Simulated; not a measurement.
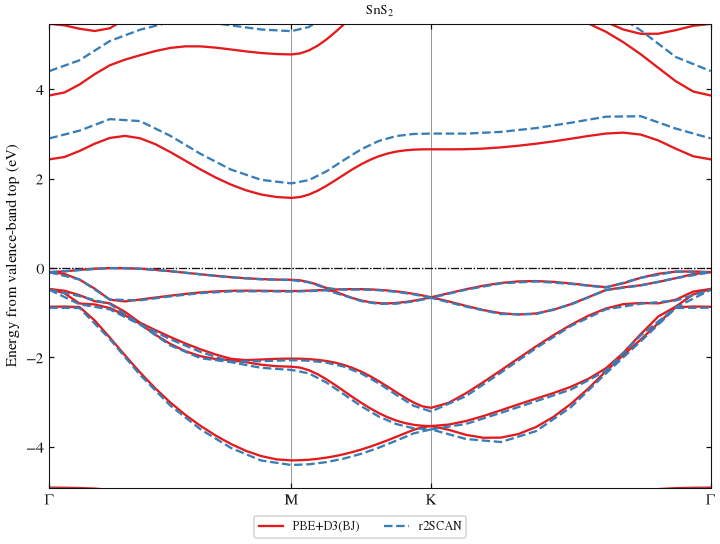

Band structures of SnS2 (slab), 3 atoms in the cell, 1T type, by two methods on the same cell. Each is counted from its own valence-band top.

Question: What changes from one method to the other?

Answer: PBE+D3(BJ) gives a gap of 1.57 eV along the path and r2SCAN gives a gap of 1.89 eV along the path.

Settings. PBE+D3(BJ): DFT PBE+D3(BJ), scalar-relativistic, plane waves, PAW, no spin polarisation, 12×12×1 k mesh, 420 eV cutoff, Gaussian smearing of 0.02 eV. r2SCAN: DFT r2SCAN, scalar-relativistic, plane waves, PAW, no spin polarisation, 12×12×1 k mesh, 500 eV cutoff, Gaussian smearing of 0.02 eV.

Timing: of two timed runs behind this (inputs of 3 atoms), the shorter took 29 s of wall time and the longer 49 s, on one thread of Arm Neoverse V2. The hosts were shared, and the program was a development build.
